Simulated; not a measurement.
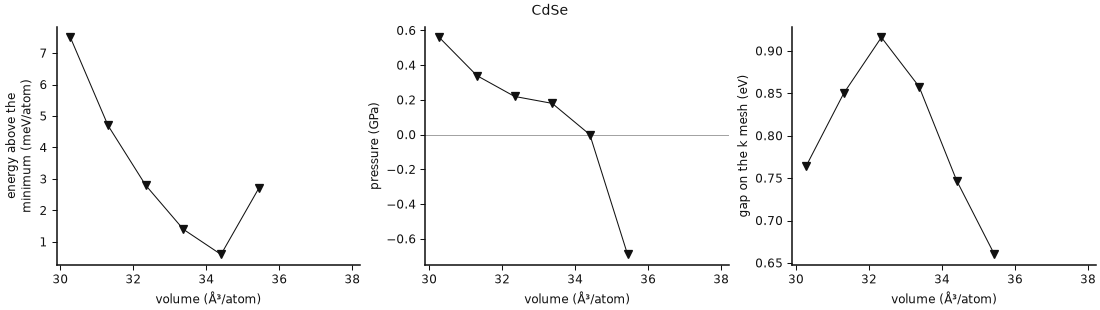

Plotted: energy above the minimum, pressure and gap on the k mesh against volume for CdSe, space group Pnma (No. 62) (cell built by us, not taken from a database).

Starting cell:
```yaml
crystal:
  lattice:
    - [8.16470, 0.00000, 0.00000]
    - [0.00000, 4.50702, 0.00000]
    - [0.00000, 0.00000, 7.47911]
  atoms:
    - { symbol: Cd, position: [0.84076, 0.75000, 0.39901] }
    - { symbol: Cd, position: [0.65924, 0.25000, 0.89901] }
    - { symbol: Cd, position: [0.34076, 0.75000, 0.10099] }
    - { symbol: Cd, position: [0.15924, 0.25000, 0.60099] }
    - { symbol: Se, position: [0.82232, 0.25000, 0.59595] }
    - { symbol: Se, position: [0.67768, 0.75000, 0.09595] }
    - { symbol: Se, position: [0.32232, 0.25000, 0.90405] }
    - { symbol: Se, position: [0.17768, 0.75000, 0.40405] }
```

Calculation: third-order Birch-Murnaghan fit to density functional energies at scaled volumes of the given relaxed cell, shape and atoms relaxed at each volume; energies count from the fitted minimum; plane waves with PAW datasets, Γ-centred k mesh. Level: PBE, no spin polarisation.

```
       setting     value
   wave cutoff    420 eV
        k mesh     4×6×4
   occupations  Gaussian
smearing width   0.02 eV
```

The points at volume 36.467 Å³/atom and 37.843 Å³/atom are left out of the plot. What values does the calculation give there?

| volume (Å³/atom) | energy above the minimum (meV/atom) | pressure (GPa) | gap on the k mesh (eV) |
| --- | --- | --- | --- |
| 36.467 | 9.9 | −1.54 | 0.603 |
| 37.843 | 27.1 | −2.48 | 0.531 |

Keep in mind: poor fit; pressure derivative unusual.

Wall times with 8 atoms in the input, where recorded: PBE cell relaxation, 28 s; PBE fixed-volume relaxation (7 runs), 64 s to 1.8 min each. They ran on 4 threads of Intel Xeon Platinum 8259CL (Skylake/Cascade Lake). Launch command: `dft run input.yaml --threads 4 --pin off --max-ram 8192MiB --backend cpu --events-out ev --progress --plain --runs-dir out`. Each time covers all that its run computed. The hosts were shared, so the times are rough. The program was a development build.
